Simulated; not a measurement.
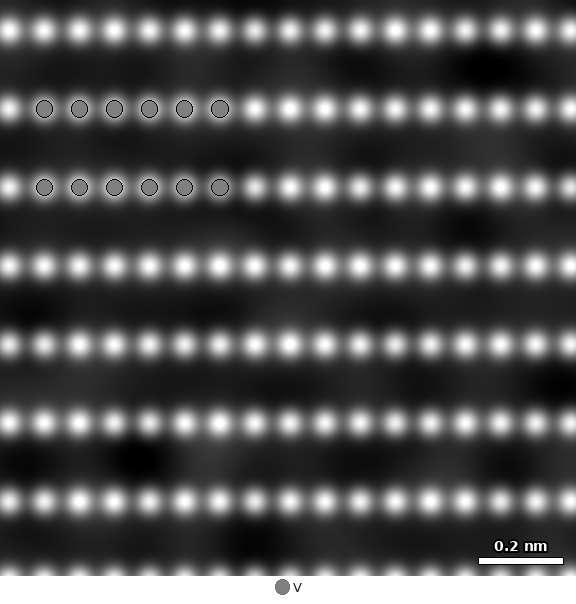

HAADF-like image of V (Fm-3m, No. 225) along [210]. Simulated incoherent Z contrast: every atom adds Z^1.8 spread by a probe of 0.54 Å full width; channelling and multiple scattering are left out. The probe carries 15 % of its weight in a tail 2.5 times as wide. The speckle of an amorphous layer was added. Atomic positions: the geometry relaxed with DFT, PBE, plane waves (420 eV) with PAW, scalar-relativistic; the starting structure was generated, so it need not be a known form of this composition.

Coloured dots in one corner mark the columns of the model.

### Describe what the image shows.

The columns repeat on a rectangular net of 0.85 × 1.91 Å (plane group p2mm). All columns are alike (V). The shortest distance between visible columns is 0.85 Å in projection. Along the beam the structure repeats every 8.54 Å (by the cell; the image doesn't show it).

Cost: a run of the PBE relaxation behind this needed 3.1 s of wall time on 2 threads of Intel Xeon 6975P-C (Granite Rapids), with a peak memory of 0.32 GiB. The host was shared with other jobs. The program was a development build.
